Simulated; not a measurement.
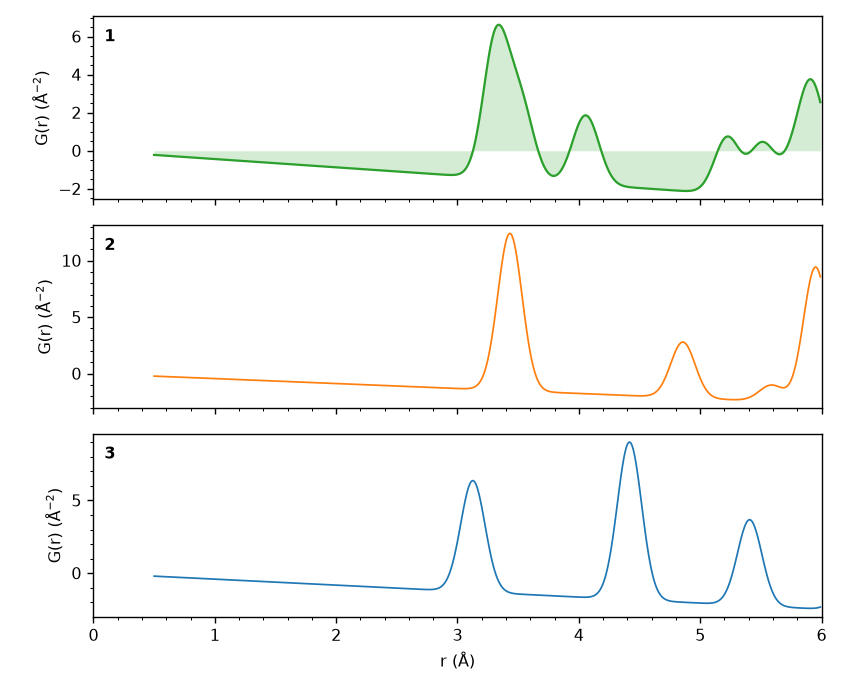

Each curve is a calculated X-ray PDF: distances of the static structure, each pair weighted by the product of the atomic numbers (X-ray weights at Q = 0), broadened by Gaussians with σ = 0.10 Å. There is no Q-range truncation.

Candidate polymorphs:

A. 
```yaml
crystal:
  lattice:
    - [3.12627, 0.00000, 0.00000]
    - [0.00000, 3.12627, 0.00000]
    - [0.00000, 0.00000, 3.12627]
  atoms:
    - { symbol: In, position: [0.00000, 0.00000, 0.00000] }
```

B. 
```yaml
crystal:
  lattice:
    - [3.28605, 0.00000, 0.00000]
    - [0.00000, 11.31214, 0.00000]
    - [-1.54666, 0.00000, 3.10780]
  atoms:
    - { symbol: In, position: [0.00000, 0.37409, 0.75000] }
    - { symbol: In, position: [0.50000, 0.12591, 0.25000] }
    - { symbol: In, position: [0.50000, 0.87409, 0.75000] }
    - { symbol: In, position: [0.00000, 0.62591, 0.25000] }
```

C. 
```cif
data_structure
_symmetry_space_group_name_H-M 'P 1'
_symmetry_Int_Tables_number 1
_cell_length_a 3.4414
_cell_length_b 3.4414
_cell_length_c 5.5858
_cell_angle_alpha 90.000
_cell_angle_beta 90.000
_cell_angle_gamma 120.000
_cell_volume 57.29
loop_
_atom_site_label
_atom_site_type_symbol
_atom_site_fract_x
_atom_site_fract_y
_atom_site_fract_z
_atom_site_occupancy
In1 In 0.33333 0.66667 0.25000 1
In2 In 0.66667 0.33333 0.75000 1
```

Origins: A, the geometry relaxed with DFT, revPBE, plane waves (420 eV) with PAW, scalar-relativistic; the starting structure was generated, so it need not be a known form of this composition; B, the end point of a relaxation with DFT, RPBE, plane waves (420 eV) with PAW, scalar-relativistic; the starting structure was generated, so it need not be a known form of this composition; C, the geometry relaxed with DFT, revPBE, plane waves (420 eV) with PAW, scalar-relativistic; the starting structure was generated, so it need not be a known form of this composition.

### Match each curve to its structure.

curve 1 is B (In, first clear peaks at 3.34 Å (In–In) and 4.06 Å (In–In)); curve 2 is C (In, first clear peaks at 3.43 Å (In–In) and 4.86 Å (In–In)); curve 3 is A (In, first clear peaks at 3.13 Å (In–In) and 4.42 Å (In–In)).

Wall times: revPBE relaxation (2 runs), 3 to 7.4 s each; RPBE relaxation (2 atoms), 4.6 min. They ran on 2 threads of various Arm Neoverse and Intel Xeon processors. Launch command of the longest: `dft run input.yaml --threads 2 --pin off --max-ram 5120MiB --backend cpu --events-out ev --progress --plain --runs-dir out`. Each time covers all that its run computed. The hosts were shared with other jobs. The program was a development build.
